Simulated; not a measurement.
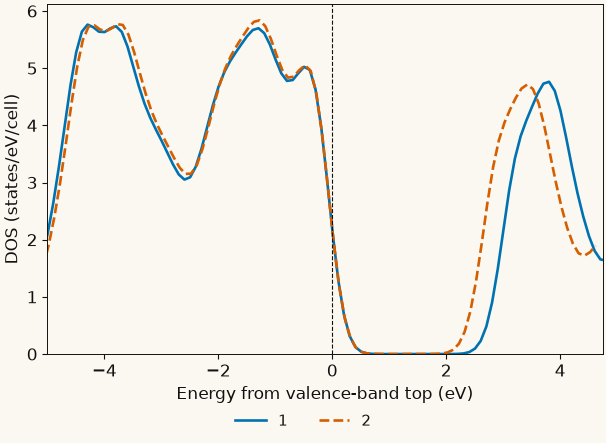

Total densities of states of HfTiO4, space group P-4m2, 6 atoms in the cell, relaxed with r2SCAN (a = 3.479 Å, c = 5.190 Å (tetragonal axes)), by two methods on the same cell. The DOS curves are built from the levels of the k mesh with Gaussians 0.55 eV wide, which also blur the band edges; ripples of that width can come from the mesh. Each is counted from its own valence-band top.

Which curve is which? The methods: PBE, r2SCAN.

1 is r2SCAN; 2 is PBE. r2SCAN gives a gap of 2.81 eV and PBE gives a gap of 2.43 eV.

Settings. r2SCAN: built-in PAW set, no spin polarisation, no spin-orbit coupling, 8×8×6 k mesh, 500 eV cutoff, fixed occupations. PBE: built-in PAW set, no spin polarisation, no spin-orbit coupling, 8×8×6 k mesh, 420 eV cutoff, Fermi-Dirac smearing of 0.02 eV.

Gaps are the smallest over all k points computed. The cell is at 0 GPa in r2SCAN and 6 GPa in PBE. Spin-orbit coupling is left out, which matters for Hf. LDA, GGA and most meta-GGA functionals understate gaps. The cell was built by a generator and needn't be a form met in nature. r2SCAN: the PAW data sets were made with another functional.

Wall times with 6 atoms in the input: PBE band structure, 7.4 s; r2SCAN single point, 14 s. They ran on 2 threads of AMD EPYC 7R13 (Zen 3). The times give a sense of scale, and aren't a controlled comparison. The hosts were shared with other jobs. The program was a development build.
